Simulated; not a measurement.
Consider In3As2N.

```cif
data_structure
_symmetry_space_group_name_H-M 'P 1'
_symmetry_Int_Tables_number 1
_cell_length_a 4.0529
_cell_length_b 4.0529
_cell_length_c 10.0709
_cell_angle_alpha 90.000
_cell_angle_beta 90.000
_cell_angle_gamma 120.000
_cell_volume 143.26
loop_
_atom_site_label
_atom_site_type_symbol
_atom_site_fract_x
_atom_site_fract_y
_atom_site_fract_z
_atom_site_occupancy
N1 N 0.00000 0.00000 0.00003 1
As1 As 0.33333 0.66667 0.31460 1
As2 As 0.66667 0.33333 0.67844 1
In1 In 0.33333 0.66667 0.05252 1
In2 In 0.66667 0.33333 0.41917 1
In3 In 0.00000 0.00000 0.78524 1
```

Space group P3m1; started from the ordered alloy on zincblende lattice prototype, which need not be the ambient phase.

All numbers below come from DFT, r2SCAN, plane waves, PAW.

> What can the converged valence pseudo-density and electron localisation function tell about the bonding?

In–N (2.16 Å): ρ is about 0.58 e/Å³ halfway; the ELF peaks at about 0.85 in the valence shell of N, 0.6 Å from its nucleus, and is about 0.25 at the midpoint; no localised pair shows between them.
In–As (2.57 Å): ρ at the midpoint is about 0.46 e/Å³; the ELF peaks at about 0.75 between the atoms, as expected for a covalent bond.
In–N (2.40 Å): ρ at the midpoint is about 0.37 e/Å³; the ELF peaks at about 0.85 in the valence shell of N, 0.7 Å from its nucleus, and is about 0.25 at the midpoint: no localised pair shows between them.
In–As (2.61 Å): ρ at the midpoint is about 0.42 e/Å³; the ELF is about 0.55 at the midpoint.

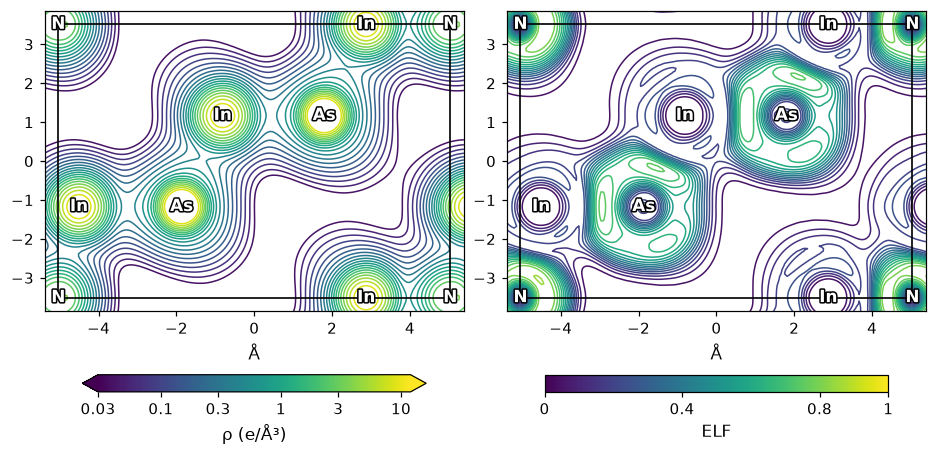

Computed valence pseudo-density and electron localisation function on the (110) plane of the conventional cell, in this order. 

In a PAW calculation such maps are meaningful between the atoms, not at the nuclei.

Time and hardware: the r2SCAN relaxation behind this (6 atoms in its input) took 51 s on 4 threads of Arm Neoverse N1, with a peak memory of 0.8 GiB. Command: `dft run input.yaml --threads 4 --pin off --max-ram 6451MiB --backend cpu --events-out ev --progress --plain --runs-dir out`. The host was shared, so the time is rough. The program was a development build.
